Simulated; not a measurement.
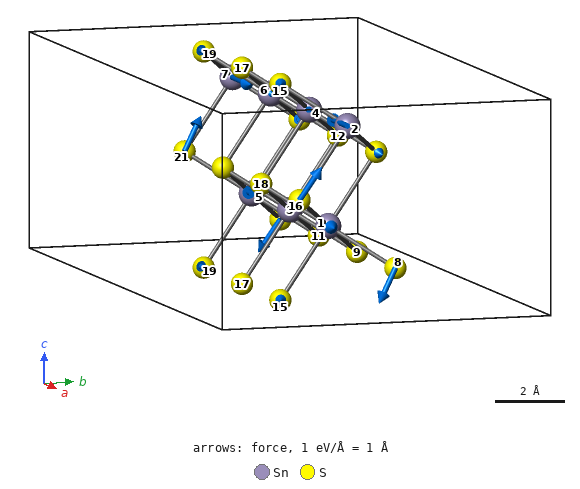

Starting geometry of a wire of composition SnS2 with the computed forces as blue arrows. Style: ball-and-stick. Shown: the cell of the calculation, with the vacuum cut short (origin shifted), slightly off an axis.

Case: armchair ribbon, 7 formula units a period.

Theory: DFT PBE, scalar-relativistic, plane waves, PAW. Settings: plane-wave cutoff 420 eV; k-point mesh 1 × 1 × 5; occupations gaussian; smearing width 0.05 eV; no spin polarisation; cell relaxed at fixed a, b, alpha, beta, gamma; force threshold 0.02 eV/Å; at most 45 steps.

### Is this structure relaxed? If not, where do the atoms go?

It isn't relaxed: the largest force vector, on Sn atoms, is 1.72 eV/Å. The final displacements follow the starting forces only in part (cosine between the two patterns 0.81). After 6 accepted moves (7 points after the start) the energy has fallen by 1.615 eV per cell of the calculation. Largest force component: 1.7 eV/Å at the start, 0.016 eV/Å at the end. At 1 point the geometry stayed and the basis and grid were re-selected for the new cell (energy shift of 0.2 meV per cell of the calculation at most each time). The largest moves relative to the layer's centre, 0.41 Å, are those of S atoms. By element the largest moves are S 0.41 Å, Sn 0.35 Å. Along the periodic axis the drawn cell goes c 6.411 → 6.402 Å (−0.1 %). Some distances before and after: S–Sn 2.599 → 2.372 Å, S–Sn 2.599 → 2.495 Å, S–Sn 2.599 → 2.685 Å, S–Sn 2.599 → 2.561 Å. Among the angles between lasting bonds that change: S–Sn–S 180.0° → 150.6°, S–Sn–S 89.2° → 101.6°, S–Sn–S 90.8° → 102.2°. The run took 2.5 min on 4 threads of Intel(R) Xeon(R) Platinum 8259CL CPU @ 2.50GHz (Skylake/Cascade Lake) (shared host), peak memory 3.1 GiB.
